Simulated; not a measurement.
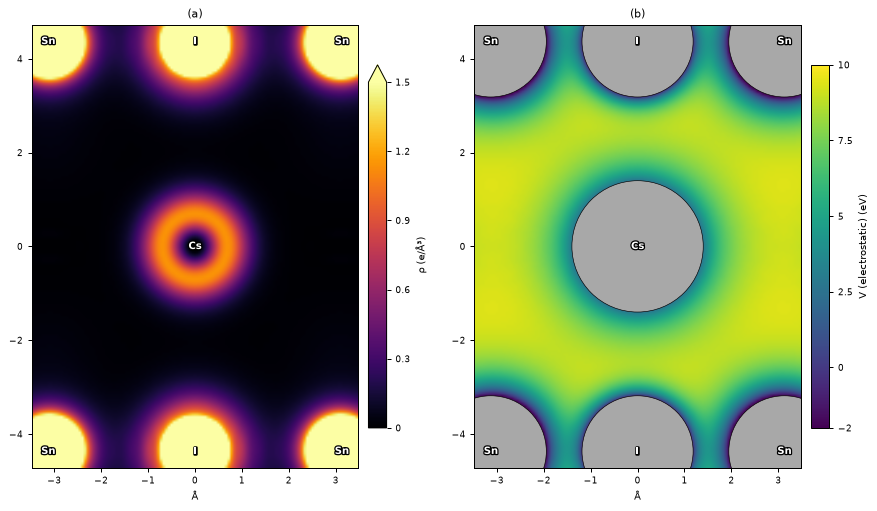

Figure. CsSnI$_{3}$. (a) valence electron density; (b) electrostatic potential energy of an electron on the (11̄0) plane of the conventional cell. Grey discs cover the atomic cores in the potential map.

Space group P4/mmm; started from the cubic perovskite prototype, which need not be the ambient phase; changed on purpose from its base cell (epitaxial xy strain -1.0%).

Level of theory: DFT, HSE06, plane waves, PAW.

Core electrons are frozen (PAW), and the valence fields are smoothed inside the atomic spheres.

Q: What does the map show?

A:
- The section cuts through Cs, Sn and I sites.
- Cs–I (4.37 Å): the density is about 0.03 e/Å³ at the midpoint.
- Sn–I (3.13 Å): ρ is about 0.21 e/Å³ halfway.
- The density dies away to nearly zero in the voids.
- Outside the cores the potential energy rises away from the atoms and is highest about 2.4 Å from the nearest atoms; its zero is arbitrary.

Q: Does the calculation make it a metal, or give it a gap?

A: It is gapped, with a Kohn–Sham gap of 0.71 eV at the computed k-points (the band edges may lie off the mesh, which would make the gap smaller).

Timing: the HSE06 single point behind this (5 atoms in its input) took 66 s (wall time) on 2 threads (processor not recorded). Launch command: `dft run input.yaml --threads 2 --pin off --max-ram 2211MiB --backend cpu --events-out ev --progress --plain --runs-dir out`. The program was a development build.
